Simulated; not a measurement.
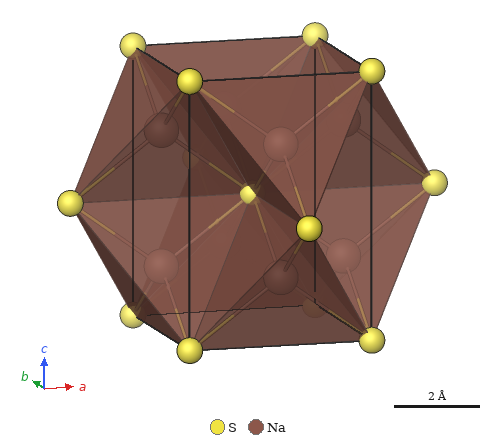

Polyhedral representation of a periodic structure, projected slightly off an axis. The edges of the conventional unit cell are marked. Some atoms of the next cells are drawn as well.

Na2S, space group Immm (No. 71), a = 4.517 Å, b = 4.691 Å, c = 6.511 Å, α = 90.00°, β = 90.00°, γ = 90.00°. The structure was taken from a structure type filled with these elements by a generator (whether the compound takes this form wasn't checked). The cell was then strained or its atoms displaced on purpose. The program was used for an electronic-structure calculation on it.

This one geometry was computed with an electronic-structure code (DFT, plane waves, PAW) at three levels of theory: r2SCAN, PBE and HSE06. It was relaxed with r2SCAN and then strained.

### How does the band gap change with the level of theory?

PBE: a gap of 2.47 eV, direct; r2SCAN: a gap of 3.03 eV, direct; HSE06: a gap of 3.47 eV, direct.

### Collect the results in a table.

| level | cutoff (eV) | k-mesh of the run's cell | gap (eV) | pressure (GPa) |
| --- | --- | --- | --- | --- |
| r2SCAN | 500 | 8×8×8 | 3.03 | 0.0 |
| PBE | 420 | 8×8×8 | 2.47 | 0.8 |
| HSE06 | 420 | 6×6×6 | 3.47 | 0.2 |

Gaps are taken on the k-mesh, the band path or extra points of each run.

Wall time of the runs with 3 atoms in the input: PBE single point, 1.6 s; r2SCAN single point, 3.9 s; HSE06 single point, 37 s. They ran on 4 threads (processor not recorded). Launch command: `dft run input.yaml --threads 4 --pin off --max-ram 3686MiB --backend cpu --events-out ev --progress --plain --runs-dir out`. Each time covers all that its run computed. The program was a development build.
